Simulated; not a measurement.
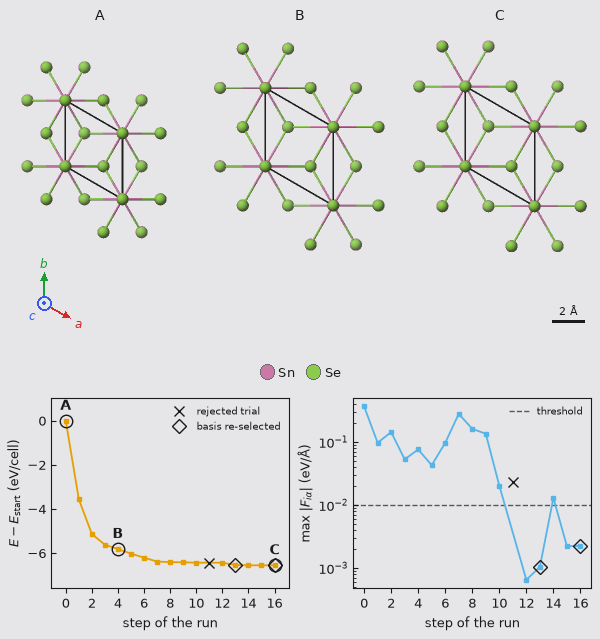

Frames of a relaxation of a crystal of SnSe (built on the 4H polytype type), marked on the history of the run. Style: ball-and-stick. Shown: the cell of the calculation, along the c axis.

All numbers below come from DFT, PBEsol, plane waves, PAW. Set-up: plane-wave cutoff 420 eV; k-point mesh 6 × 6 × 2; occupations fermi dirac; smearing width 0.03 eV; no spin polarisation; cell and atoms relaxed; force threshold 0.01 eV/Å; at most 120 steps.

Question: Describe the path.

Answer: After 13 accepted moves (16 points after the start) the energy has fallen by 6.548 eV per cell of the calculation. Largest force component: 0.37 eV/Å at the start, 0.0022 eV/Å at the end. The pressure goes from 25.76 to −0.01 GPa. The line search rejected the trial step at point 11 of the run, counted from 0. At 2 points the geometry stayed and the basis and grid were re-selected for the new cell (energy shift of 0.107 eV per cell of the calculation at most each time). The largest moves relative to the cell, 0.31 Å, are those of Se atoms. Largest moves by element: Se 0.31 Å, Sn 0.30 Å. The drawn cell changes as follows: a = b 4.143 → 5.019 Å (+21.1 %), c 13.530 → 11.844 Å (−12.5 %); the volume changes by +28.5 %. Some distances before and after: Se–Sn 4.228 → 3.099 Å, Se–Sn 2.537 → 2.901 Å, Se–Sn 2.537 → 2.823 Å, Se–Sn 2.537 → 2.786 Å. New near contacts form, among them: Se–Sn (4.23 → 3.10 Å). Among the angles between lasting bonds that change: Se–Sn–Se 109.5° → 92.9°, Sn–Se–Sn 109.5° → 93.3°, Se–Sn–Se 109.5° → 119.7°. The space group stays P6_3mc (No. 186). Energy changes below include the shifts from bases selected anew. From step 0 to 4: Se atoms move most (0.19 Å), volume +45.0 %, energy −5.809 eV per cell of the calculation. From step 4 to 16: Se atoms move most (0.22 Å), volume −11.4 %, energy −0.739 eV per cell of the calculation.

Time and hardware: the PBEsol relaxation behind this (8 atoms in its input) took 93 s of wall time on 4 threads of Arm Neoverse V1, with a peak memory of 0.81 GiB. The command was `dft run input.yaml --threads 4 --pin off --max-ram 4608MiB --backend cpu --events-out ev --progress --plain --runs-dir out`. The host was shared with other jobs. The program was a development build.
